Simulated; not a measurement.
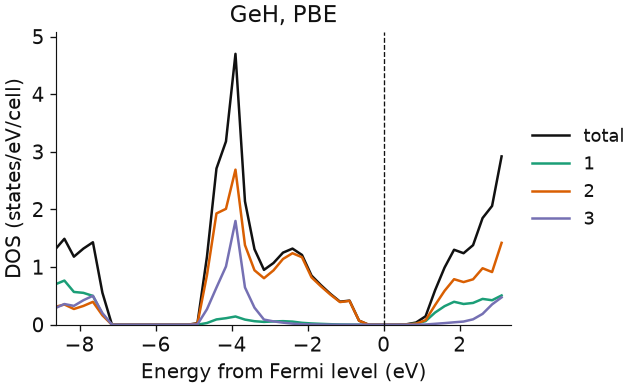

Density of states. Energies are counted from the Fermi level. The partial curves are projected on Löwdin-orthogonalised atomic shells.

The material is GeH, space group P-3m1 (No. 164), 4 atoms in the cell.

Computed with an electronic-structure code: DFT with PBE, PAW plane waves, no spin polarisation, 7×7×5 k mesh, Fermi-Dirac smearing of 0.1 eV.

### The numbered curves are projections. Which is which? The candidates: Ge 4p, Ge 4s, H 1s.

1 is Ge 4s; 2 is Ge 4p; 3 is H 1s.

### Metal or insulator, going by the density of states?

There is a gap; over the k points computed it is 1.02 eV.

The structure was built from a prototype or by substitution, so it need not be a known phase. The atoms aren't at rest in this cell (largest force 1.6 eV/Å), so the relaxed material can differ.

Run time: the run behind this (4 atoms in its input) took 49 s of wall time on one thread (processor not recorded). The program was a development build.
